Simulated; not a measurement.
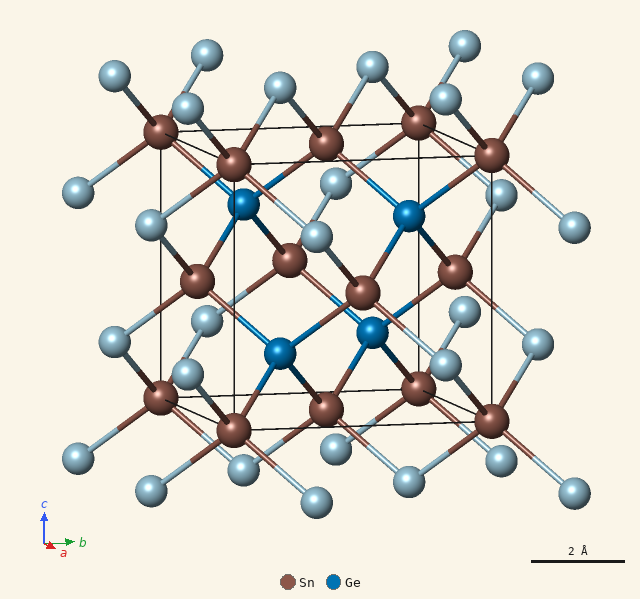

Shown here is a ball-and-stick view of the crystal, taken slightly off an axis. The frame is the conventional unit cell; atoms at its boundary are shown with their periodic copies. The first bonded neighbours in the surrounding cells are also shown, in fainter colours.

SnGe, zinc blende (sphalerite type), space group F-43m (No. 216), a = 5.825 Å, b = 5.825 Å, c = 5.825 Å, α = 90.00°, β = 90.00°, γ = 90.00°. The structure was taken from a structure type filled with these elements by a generator (whether the compound takes this form wasn't checked). The cell was then strained or its atoms displaced on purpose. The program was used for an electronic-structure calculation on it.

This one geometry was computed with an electronic-structure code (DFT, plane waves, PAW) at three levels of theory: HSE06, r2SCAN and PBE. It was relaxed with r2SCAN and then strained.

> Which level gives the highest pressure at this volume, and what does that say about its equilibrium volume?

Highest: PBE (14.1 GPa), which points to the largest equilibrium volume. Lowest, with the smallest volume: HSE06 (12.1 GPa) and r2SCAN (12.0 GPa). Levels within 0.5 GPa of each other can't be told apart.

> How does the band gap change with the level of theory?

PBE: a gap of 0.34 eV, indirect; r2SCAN: a gap of 0.57 eV, indirect; HSE06: a gap of 0.81 eV, indirect.

> Collect the results in a table.

| level | cutoff (eV) | k-mesh of the run's cell | gap (eV) | pressure (GPa) |
| --- | --- | --- | --- | --- |
| HSE06 | 420 | 6×6×6 | 0.81 | 12.1 |
| r2SCAN | 500 | 8×8×8 | 0.57 | 12.0 |
| PBE | 420 | 8×8×8 | 0.34 | 14.1 |

Gaps are taken on the k-mesh or band path of each run.

Wall time of the runs with 2 atoms in the input: PBE single point, 2.2 s; r2SCAN single point, 4.8 s; HSE06 single point, 85 s. They ran on 2 threads (processor not recorded). This isn't a like-for-like benchmark. The program was a development build.
